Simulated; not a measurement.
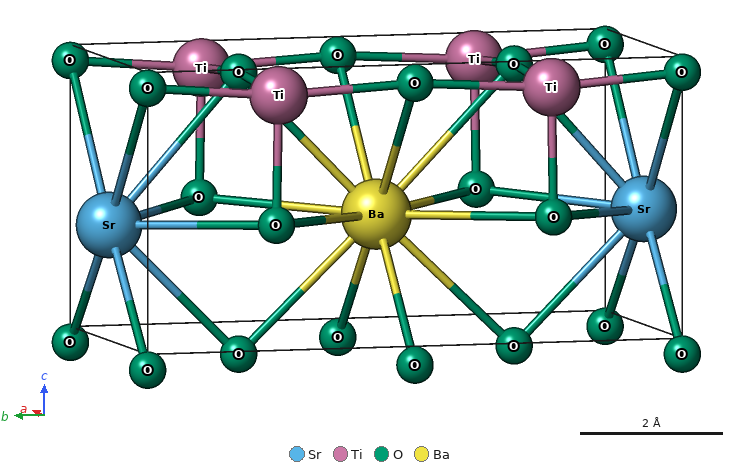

Ball-and-stick drawing of the structure, looking from a general direction. Atoms at the boundary of the conventional unit cell (the box) are drawn once for each face, edge or corner they touch.

BaSrTi2O6, space group Pmm2 (No. 25), a = 3.94 Å, b = 7.88 Å, c = 4.01 Å, α = 90.00°, β = 90.00°, γ = 90.00°.

All computed values are from the program, difference of finished runs, DFT, PBE, plane waves, PAW. Settings: a cutoff energy of 420 eV.

What is the electronic character?

A semiconductor at this level, with a gap of 1.89 eV.

Starting structure: a structure type filled with these elements by a generator (whether the compound takes this form wasn't checked). Earlier steps of the study may have refined or changed the cell and positions. A calculation with the program used it as input.
